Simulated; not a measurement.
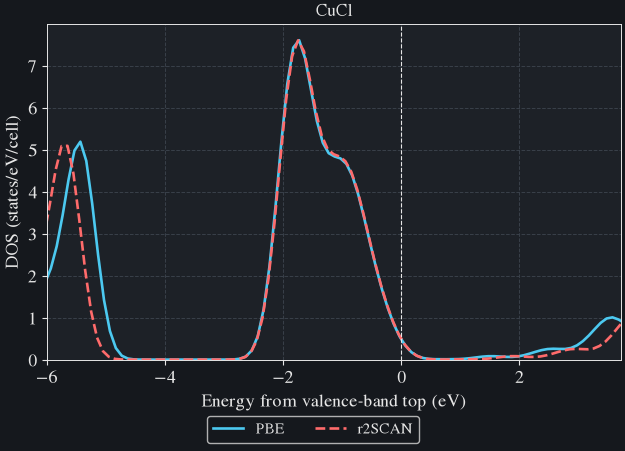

Total densities of states of zincblende CuCl, space group F-43m (No. 216), 2 atoms in the primitive cell, relaxed with r2SCAN, then under −2 % hydrostatic strain (cubic a = 5.250 Å), by two methods on the same cell. The DOS curves are built from the levels of the k mesh with Gaussians 0.55 eV wide, which also blur the band edges; ripples of that width can come from the mesh. Each is counted from its own valence-band top.

**How do the methods compare?**

PBE gives a gap of 0.72 eV and r2SCAN gives a gap of 1.11 eV.

Settings. PBE: built-in PAW set, no spin polarisation, no spin-orbit coupling, 8×8×8 k mesh, 420 eV cutoff, Fermi-Dirac smearing of 0.02 eV. r2SCAN: built-in PAW set, no spin polarisation, no spin-orbit coupling, 8×8×8 k mesh, 500 eV cutoff, fixed occupations.

Gaps are the smallest over all k points computed. The cell is at 4 GPa in r2SCAN and 6 GPa in PBE. LDA, GGA and most meta-GGA functionals understate gaps. r2SCAN: the PAW data sets were made with another functional.

Wall-clock times with 2 atoms in the input: PBE single point, 1.2 s; r2SCAN single point, 2 s. They ran on 4 threads of Arm Neoverse V1. This isn't a like-for-like benchmark. The hosts were shared, so the times are rough. The program was a development build.
